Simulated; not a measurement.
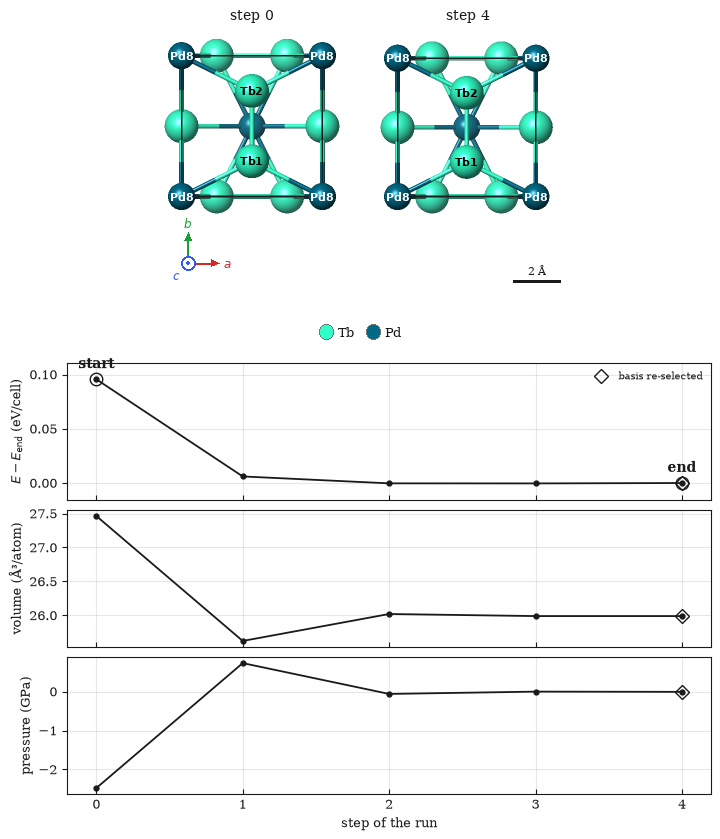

First and last geometry of a relaxation of solid Tb3Pd (a generated structure, set up in Pm-3n), with the history of the run. Style: ball-and-stick. Shown: the cell of the calculation, along the c axis.

The calculation used DFT PBE, scalar-relativistic, plane waves, PAW; 4f electrons in the core of a trivalent norm-conserving potential.

The input:
```yaml
crystal:
  lattice:
    - [6.0341765, 0.0, 0.0]
    - [0.0, 6.0341765, 0.0]
    - [0.0, 0.0, 6.0341765]
  atoms:
    - { symbol: Tb, position: [0.5, 0.25, 0.0] }
    - { symbol: Tb, position: [0.5, 0.75, 0.0] }
    - { symbol: Tb, position: [0.25, 0.0, 0.5] }
    - { symbol: Tb, position: [0.75, 0.0, 0.5] }
    - { symbol: Tb, position: [0.0, 0.5, 0.25] }
    - { symbol: Tb, position: [0.0, 0.5, 0.75] }
    - { symbol: Pd, position: [0.5, 0.5, 0.5] }
    - { symbol: Pd, position: [0.0, 0.0, 0.0] }
basis:
  ecutwfc: 690
kpoints:
  mp_grid: { grid: [6, 6, 6] }
hamiltonian:
  xc: pbe
  pseudopotentials:
    kind: paw
    paw: { Tb: "pseudopotentials/pbe/nc/lanthanide_3plus/Tb.nc.paw" }
scf:
  occupations: { method: gaussian, width: 0.1 }
output:
  forces: true
  stress: true
  eigenvalues: true
relax:
  adjacent_minimum: "off"
  f_tol: 0.01
  max_steps: 80
  cell: { stress_tol: 0.05 }
```

Command:
```bash
dft run input.yaml --threads 1 --pin off --max-ram 2560MiB --backend cpu --events-out ev --progress --plain --runs-dir out
```

**What do the curves and the structures tell?**

It converged. The atoms keep their places relative to the cell (all moves are under 0.005 Å). The volume changes by −5.4 %, with a = b = c 6.034 → 5.924 Å (−1.8 %). Some distances before and after: Tb1–Pd7 3.373 → 3.312 Å, Tb1–Tb2 3.017 → 2.962 Å. The space group stays Pm-3n (No. 223). After 3 accepted moves (4 points after the start) the energy has fallen by 95.6 meV per cell of the calculation. All forces vanish by symmetry, so only the cell relaxes. The pressure goes from −2.48 to −0.01 GPa. At 1 point the geometry stayed and the basis and grid were re-selected for the new cell (energy shift of 0.4 meV per cell of the calculation at most each time). The run took 8.2 min on 1 thread of Intel(R) Xeon(R) Processor @ 2.50GHz (Skylake/Cascade Lake) (shared host), peak memory 0.79 GiB.
